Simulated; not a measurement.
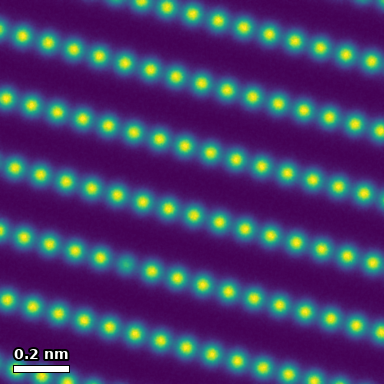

Z-contrast image of Ag (Im-3m, No. 229) along [211]. The image is simulated as a sum over atoms of Z^1.6, blurred by a 0.58 Å probe (no channelling). The probe carries 25 % of its weight in a tail 2.5 times as wide. Shot noise was added.

The sample is 3 repeats (24.5 Å) thick. One point defect was put into the perfect crystal, without relaxing the atoms around it. Brightness is counted from the darkest point of the image. Host structure: the input geometry of an electronic-structure calculation (not necessarily at equilibrium); the starting structure was generated, so it need not be a known form of this composition.

**Where is the defect (in Å from the left and the top edge), and what does its contrast suggest?**

At about 5 Å from the left and 10 Å from the top. The column is dimmer, which points to a vacancy or a lighter atom. The column holds 3 atoms (Ag) through the sample, and one Ag atom is missing, so its peak drops to about 65 % of that of its equals.

Time and hardware: the run behind this took 2.3 s on 2 threads (processor not recorded). The program was a development build.
